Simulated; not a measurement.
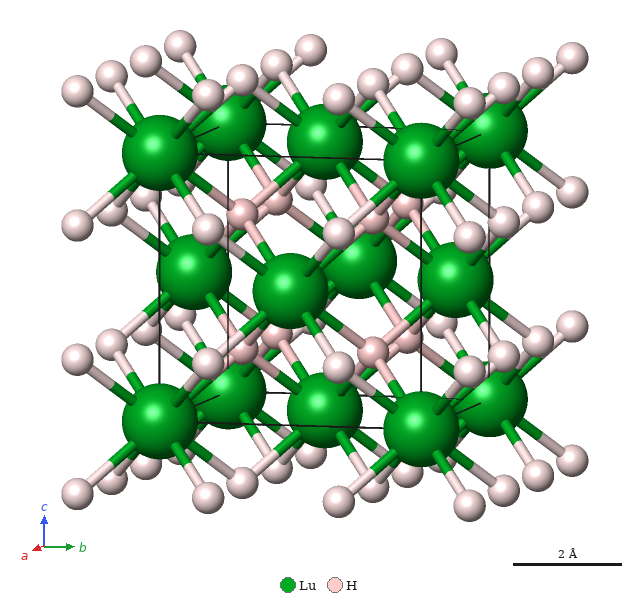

View slightly off an axis, drawn as a ball-and-stick model. Atoms at the boundary of the conventional unit cell (the box) are drawn once for each face, edge or corner they touch. Atoms of adjacent cells appear where they bond to atoms in the box, in fainter colours.

LuH₂, fluorite (CaF₂ type), space group Fm-3m (No. 225), a = 5.019 Å, b = 5.019 Å, c = 5.019 Å, α = 90.00°, β = 90.00°, γ = 90.00°. Origin of the cell: a structure type known for this compound. Earlier steps of the study, as a rule a relaxation of our own, may have changed the cell and positions, so they can lie some per cent off the listed ones. It went into a calculation with the program.

This one geometry was computed with an electronic-structure code (DFT, plane waves, PAW) at five levels of theory: PBE with spin-orbit coupling, PBEsol, PBE, r2SCAN and LDA.

Question: Which level gives the highest pressure at this volume, and what does that say about its equilibrium volume?

Answer: Highest: PBE with spin-orbit coupling (-0.4 GPa) and PBE (0.0 GPa), which points to the largest equilibrium volume. Lowest, with the smallest volume: LDA (-6.1 GPa). Levels within 0.5 GPa of each other can't be told apart.

Question: How does the band gap change with the level of theory?

Answer: All levels give a metal.

Question: Collect the results in a table.

Answer:
| level | cutoff (eV) | k-mesh of the run's cell | gap (eV) | pressure (GPa) |
| --- | --- | --- | --- | --- |
| PBE with spin-orbit coupling | 420 | 12×12×12 | metal | -0.4 |
| PBEsol | 420 | 12×12×12 | metal | -3.4 |
| PBE | 420 | 12×12×12 | metal | 0.0 |
| r2SCAN | 500 | 12×12×12 | metal | -1.5 |
| LDA | 420 | 12×12×12 | metal | -6.1 |

Gaps are taken on the k-mesh, the band path or extra points of each run.

Wall times with 3 atoms in the input: PBEsol single point, 1.7 s; LDA single point, 1.8 s; r2SCAN single point, 4.5 s; PBE single point, 11 s; PBE single point with spin-orbit coupling, 13 s. They ran on 2 threads of Arm Neoverse V2. Launch command: `dft run input.yaml --threads 2 --pin off --max-ram 2662MiB --backend cpu --events-out ev --progress --plain --runs-dir out`. Each time covers all that its run computed. The hosts were shared with other jobs. The program was a development build.
